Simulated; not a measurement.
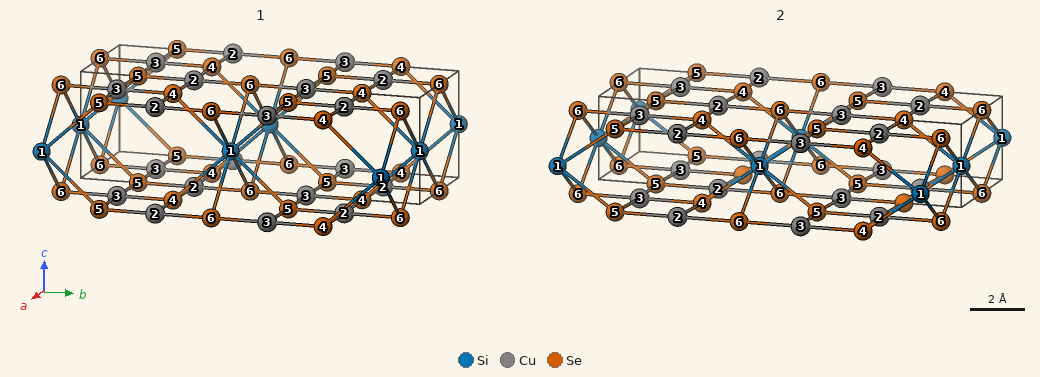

Two geometries of crystalline Cu$_{2}$SiSe$_{3}$ (built on the SrCu2O3-65 type type), drawn at one scale. One is the start of a relaxation, the other its converged end. The picture is a ball-and-stick view of the conventional cell (2 times the calculation's cell), repeated 2 × 1 × 1 with one cell outlined, seen slightly off an axis. Lengths and directions refer to the drawn axes.

Method: DFT, PBEsol, plane waves, PAW. (plane-wave cutoff 420 eV; k-point mesh 6 × 6 × 6; occupations fermi dirac; smearing width 0.03 eV; no spin polarisation; cell and atoms relaxed; force threshold 0.01 eV/Å; at most 120 steps)

Question: Which of the two is the end point?

Answer: Structure 2 is the relaxed one. The largest moves relative to the cell, 0.17 Å, are those of Se4 and Se5. Se4 goes along +b. Largest moves by element: Se 0.17 Å, Cu 0.06 Å. Si stays in place. The volume changes by −12.3 %, with a 4.570 → 4.803 Å (+5.1 %), b 13.314 → 14.241 Å (+7.0 %), c 4.076 → 3.179 Å (−22.0 %). Near-neighbour distances that change, for instance: Se4–Se4 4.076 → 3.179 Å, Si1–Si1 4.076 → 3.179 Å, Se4–Se5 3.119 → 3.547 Å, Si1–Se4 3.048 → 2.759 Å. Bond angles that change, for instance: Se4–Cu2–Se6 91.7° → 86.2°, Se4–Cu2–Se5 88.3° → 93.8°, Cu2–Se4–Cu3 91.7° → 86.2°. The space group stays Cmmm (No. 65). After 8 accepted moves (9 points after the start) the energy has fallen by 1.350 eV per cell of the calculation. Largest force component: 1.6 eV/Å at the start, 0.0036 eV/Å at the end. Pressure: 8.59 GPa at the start and 0.00 GPa at the end. The SCF was repeated once at an unchanged geometry on a basis and grid sized afresh for the cell, which shifted the energy by 0.3 meV per cell of the calculation at most. Cost: 110 s on 2 threads of Arm Neoverse V2 (shared host), peak memory 0.61 GiB.
